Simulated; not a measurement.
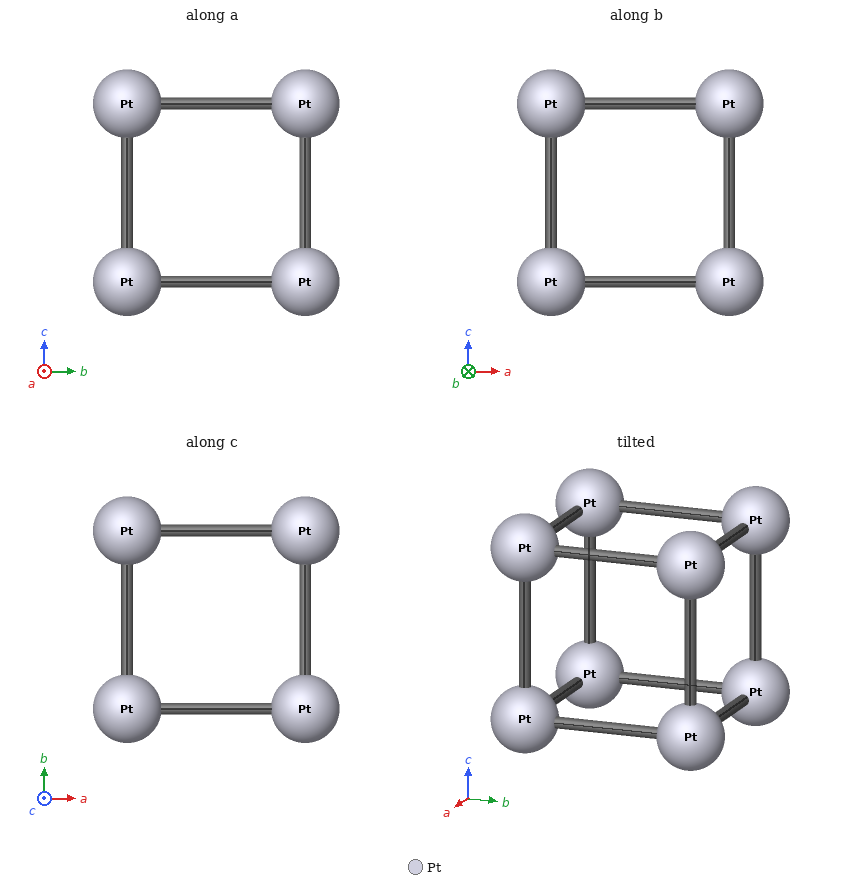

Crystal structure, ball-and-stick style, seen along the a axis, along the b axis, along the c axis and slightly off an axis. One conventional unit cell is framed, with atoms on its boundary repeated.

Lattice parameters: a = 2.5328 Å, b = 2.5328 Å, c = 2.5328 Å, α = 90.000°, β = 90.000°, γ = 90.000°.

Give the structure in the form of a CIF in P1 with every atom of the cell.

Answer.
```cif
data_structure
_symmetry_space_group_name_H-M 'P 1'
_symmetry_Int_Tables_number 1
_cell_length_a 2.5328
_cell_length_b 2.5328
_cell_length_c 2.5328
_cell_angle_alpha 90.000
_cell_angle_beta 90.000
_cell_angle_gamma 90.000
_cell_volume 16.25
loop_
_atom_site_label
_atom_site_type_symbol
_atom_site_fract_x
_atom_site_fract_y
_atom_site_fract_z
_atom_site_occupancy
Pt1 Pt 0.0000 0.0000 0.0000 1
```

It derives from a structure type filled with this element by a generator (whether the element takes this form wasn't checked). Earlier steps of the study may have refined or changed the cell and positions. The program was used for an electronic-structure calculation on it.

At this level of theory the cell isn't at rest (compressed, at 21 GPa), so its distances can differ from those at equilibrium, the more so the softer the solid.

The r2SCAN equation of state behind this took 5.2 s on one thread of Intel Xeon Platinum 8259CL (Skylake/Cascade Lake). Command: `dft run input.yaml --threads 1 --pin off --max-ram 3584MiB --backend cpu --events-out ev --progress --plain --runs-dir out`. The host was shared, so the time is rough. The program was a development build.
